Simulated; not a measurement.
**LiTaO2: density, localisation and related maps**

The calculation's input:

```
crystal:
  lattice:
    - [3.055260133, 0.0, 0.0]
    - [0.0, 3.0879088328, 0.0]
    - [0.0, 0.0, 5.3433026818]
  atoms:
    - { symbol: Li, position: [0.5, 0.5, 0.5] }
    - { symbol: Ta, position: [0.0, 0.0, 0.0] }
    - { symbol: O, position: [0.0, 0.5, 0.242692234] }
    - { symbol: O, position: [0.0, 0.5, 0.757307766] }
basis:
  ecutwfc: 420
kpoints:
  mp_grid: { grid: [16, 16, 10] }
  band_path:
    path:
      - [[0.0, 0.0, 0.0], [0.5, 0.0, 0.0], [0.5, 0.5, 0.0], [0.0, 0.5, 0.0], [0.0, 0.0, 0.0], [0.0, 0.0, 0.5], [0.5, 0.0, 0.5], [0.5, 0.5, 0.5], [0.0, 0.5, 0.5], [0.0, 0.0, 0.5]]
      - [[0.5, 0.0, 0.0], [0.5, 0.0, 0.5]]
      - [[0.0, 0.5, 0.0], [0.0, 0.5, 0.5]]
      - [[0.5, 0.5, 0.0], [0.5, 0.5, 0.5]]
    npoints: 14
hamiltonian:
  xc: pbe
scf:
  occupations: { method: gaussian, width: 0.1 }
  n_extra_bands: 10
output:
  forces: true
  stress: true
  eigenvalues: true
  populations: true
  dos: { projected: true, de: 0.02, nscf_kmesh: { grid: [20, 20, 12] } }
  bader: true
  write_density: true
  write_potential: true
  elf: true
  volumetric_format: npy
```

Command:

```sh
dft run input.yaml --threads 1 --pin off --max-ram 2560MiB --backend cpu --events-out ev --progress --plain --runs-dir out
```

Below, planes, directions and counts refer to the conventional cell (a = 3.06 Å, b = 3.09 Å, c = 5.34 Å, α = 90.00°, β = 90.00°, γ = 90.00°).

Space group Pmmm; a structure generated by program, which may or may not match a known phase.

Computed with DFT PBE, scalar-relativistic, plane waves, PAW.

In a PAW calculation such maps are meaningful between the atoms, not at the nuclei.

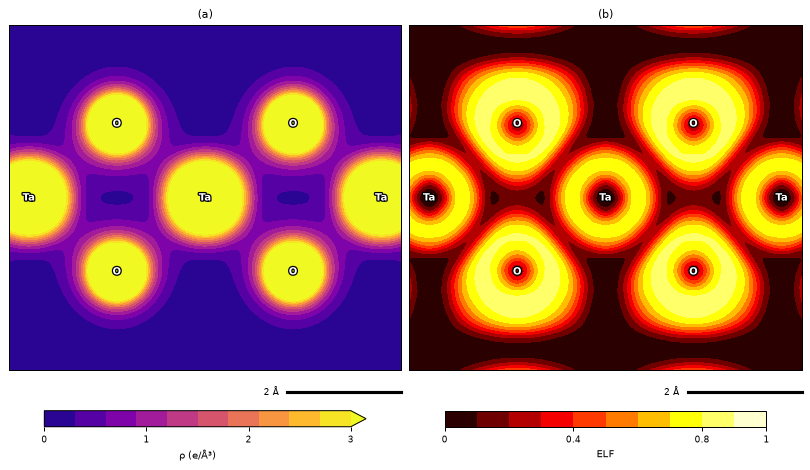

Figure 1. (a) valence pseudo-density; (b) electron localisation function on the (100) plane of the conventional cell.

> What do the fields say about this system?

- Atoms in the plane: Ta and O.
- Ta–O (2.02 Å): the density is about 0.83 e/Å³ at the midpoint; the ELF peaks at about 0.80 in the valence shell of O, 0.6 Å from its nucleus, and drops to about 0.20 between the two atoms: no shared electron pair shows on this line.
- Between the atoms the lowest density in this plane is 0.02 e/Å³.
- The features right at Ta lie inside the PAW spheres, where the map follows smoothed inner orbitals and isn't to be read closely.

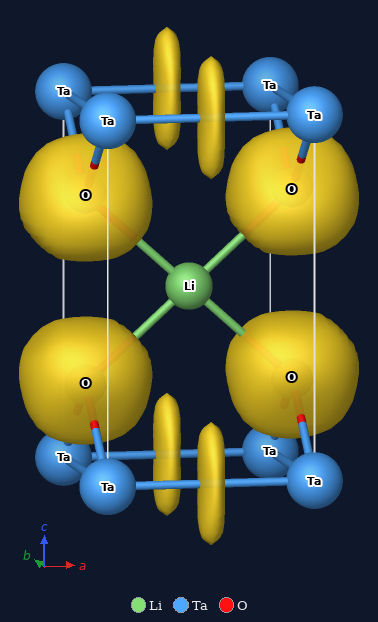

Figure 2. Isosurface of the electron localisation function at 0.6 (yellow), seen slightly off an axis. Core shells and regions of very low density are left out. Sticks mark near contacts.

> Describe the localisation domains.

The ELF exceeds this value in one region between bonded Ta–Ta atoms and two regions wrapped around O (the valence shell of each), counted in one cell of 4 atoms. Any copies at cell faces, edges or corners count once. Along the contacts the grid gives the following. Li–O (2.06 Å): the ELF peaks at about 0.85 in the valence shell of O, 0.6 Å from its nucleus, and is about 0.50 at the midpoint.

> Metal or insulator at this level of theory?

It has no gap at the Fermi level in this calculation; for some compounds with open d or f shells that is a failure of the functional, or of the magnetic order tried, and not a property.

> How much charge does the calculation move between the atoms?

Electrons move from Li and Ta towards O. Bader charges: Li +0.90, Ta +1.78 and O −1.34 e.

The PBE single point behind this (4 atoms in its input) took 2.8 min on one thread of Intel Xeon Platinum 8259CL (Skylake/Cascade Lake), with a peak memory of 0.93 GiB. The host was shared, so the time is rough. The program was a development build.
